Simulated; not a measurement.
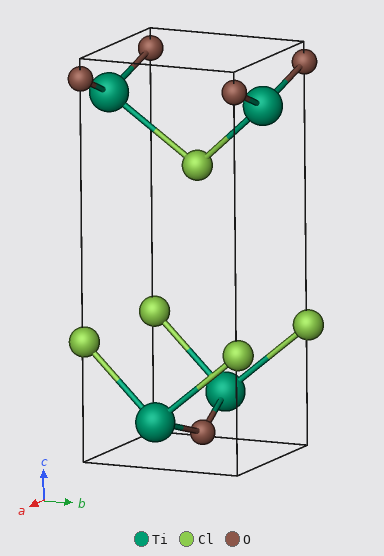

Structure drawing (ball-and-stick), viewed slightly off an axis. Lines trace the edges of the simulation cell.

```cif
data_structure
_symmetry_space_group_name_H-M 'P 1'
_symmetry_Int_Tables_number 1
_cell_length_a 3.8989
_cell_length_b 3.4345
_cell_length_c 8.4862
_cell_angle_alpha 90.836
_cell_angle_beta 88.657
_cell_angle_gamma 89.141
_cell_volume 113.58
loop_
_atom_site_label
_atom_site_type_symbol
_atom_site_fract_x
_atom_site_fract_y
_atom_site_fract_z
_atom_site_occupancy
Ti1 Ti 0.99975 0.46978 0.11486 1
Ti2 Ti 0.51478 0.96562 0.87851 1
Cl1 Cl 0.97891 0.00342 0.29656 1
Cl2 Cl 0.42684 0.49543 0.70895 1
O1 O 0.96431 0.98671 0.94675 1
O2 O 0.48761 0.54287 0.05387 1
```

Results below were computed with DFT, PAW plane waves, r2SCAN; the settings were a basis cut at 500 eV, a 5×5×2 k-point mesh, Fermi-Dirac smearing of 0.1 eV, collinear spins.

Question: Which sites are magnetic, and in what arrangement?

Answer: In the lowest state found: ferromagnetic (within this cell). Site moments: 2 Ti +0.6 to +0.7 μB. The net spin moment of the whole cell is 2.0 μB, including what lies between the atoms and on sites without an arrow.

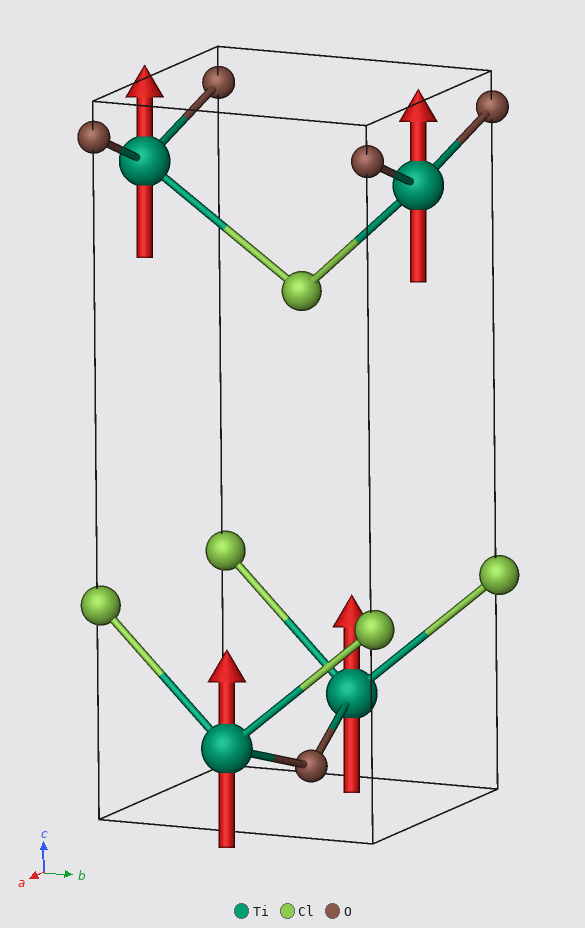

Arrows are the site magnetic moments above 0.25 μB (those induced on non-metal atoms are left out); longer means larger, and red and blue are up and down (without spin-orbit coupling the axis itself is arbitrary).

About the cell: it is a known structure type with the cell strained and the atoms shaken on purpose, and it is unrelaxed. It went into a calculation with the program.

At this level of theory the cell isn't at rest (force components up to 3.3 eV/Å), so its distances can differ from those at equilibrium, the more so the softer the solid, and its magnetic state may change on relaxation.

Time and hardware: the run behind this (6 atoms in its input) took 2.7 min (wall time) on one thread (processor not recorded). The program was a development build.
